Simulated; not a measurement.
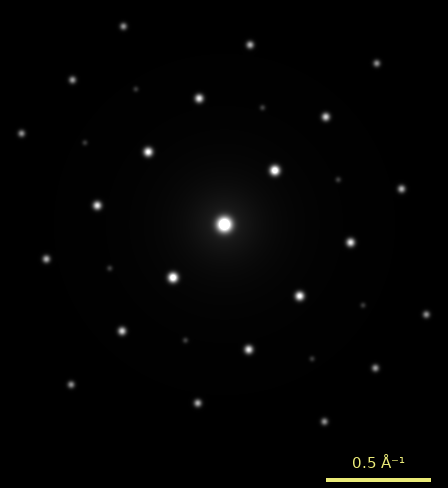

Simulated selected-area electron diffraction pattern (300 kV, kinematic approximation, thin crystal, B = 1 Å² for all atoms).

It belongs to TePt, space group Fm-3m (No. 225), a = 5.59 Å. Structure: the end point of a relaxation with DFT PBE, scalar-relativistic, plane waves, PAW; the starting structure was generated, so it need not be a known form of this composition.

Q: Determine the zone axis from the geometry of the pattern.

A: The spots form a centred rectangular net with both shortest vectors at d = 3.23 Å, 70.5° apart. They index as -1 1 -1 (itself too weak to see) and -1 1 1 (itself too weak to see), so the zone axis is [110] (or an equivalent direction of <110>).

Q: Which reflections of this zone are missing, and why?

A: The lattice centring (F) removes all reflections that break h + k = 2n, h + l = 2n; reflections such as 1 -1 -1, 1 -1 1, 3 -3 -3 are allowed by the space group alone, but for these atoms absent or too weak to see.

Time and hardware: the PBE cell relaxation behind this (6 atoms in its input) took 3.3 min (wall time) on one thread of Intel Xeon Platinum 8488C (Sapphire Rapids), with a peak memory of 0.73 GiB. The host was shared, so the time is rough. The program was a development build.
